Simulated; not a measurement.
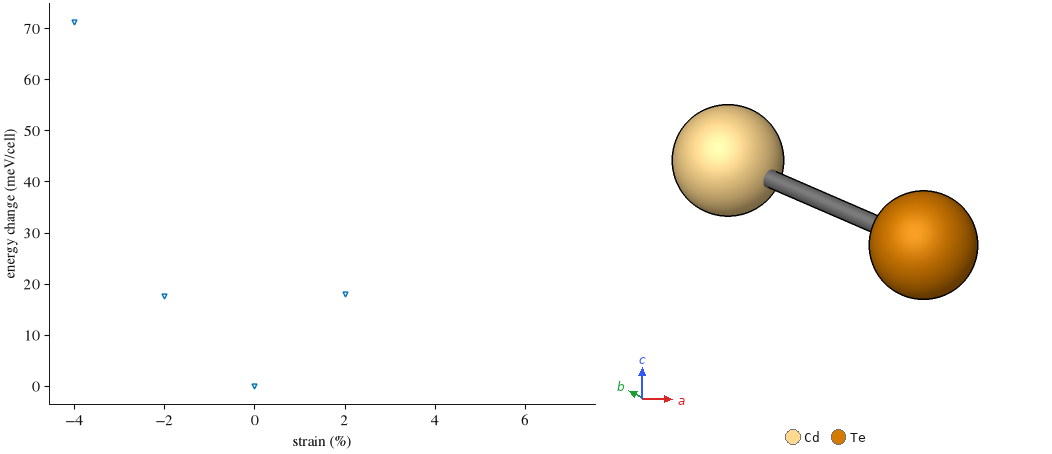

The figure shows the energy change against strain for CdTe (a slab or sheet, periodic in two directions). The slab (repeated in the plane, vacuum cut away) is drawn beside the plot.

The given structure:
```yaml
crystal:
  lattice:
    - [4.67810, 0.00000, 0.00000]
    - [-2.33900, 4.05130, 0.00000]
    - [0.00000, 0.00000, 28.00000]
  atoms:
    - { symbol: Cd, position: [0.33333, 0.66667, 0.50959] }
    - { symbol: Te, position: [0.66667, 0.33333, 0.49041] }
```

Method: a free-standing sheet under strain in its plane, atoms relaxed at each strain, energy counts from the given unstrained cell, the sheet is isolated along c, plane waves with PAW datasets, Γ-centred k mesh. Level: PBE with D3(BJ), no spin polarisation.

wave cutoff 420 eV; k mesh 6×6×1; occupations Gaussian; smearing width 0.02 eV; boundary isolated; strain kind biaxial.

The points at strain 4 % and 7 % are left out of the plot. What values does the calculation give there?

```tsv
strain (%)	energy change (meV/cell)
4	70
7	204
```

Caveats: a crossing between the sampled k points may be missed; xc potential rough in thin density.

Wall time of the runs with 2 atoms in the input: PBE+D3(BJ) relaxation (5 runs), 40 to 57 s each on one thread of Arm Neoverse V1; PBE+D3(BJ) cell relaxation, 2.2 min on one thread of AMD EPYC 7571. The times give a sense of scale, and aren't a controlled comparison. The hosts were shared with other jobs. The program was a development build.
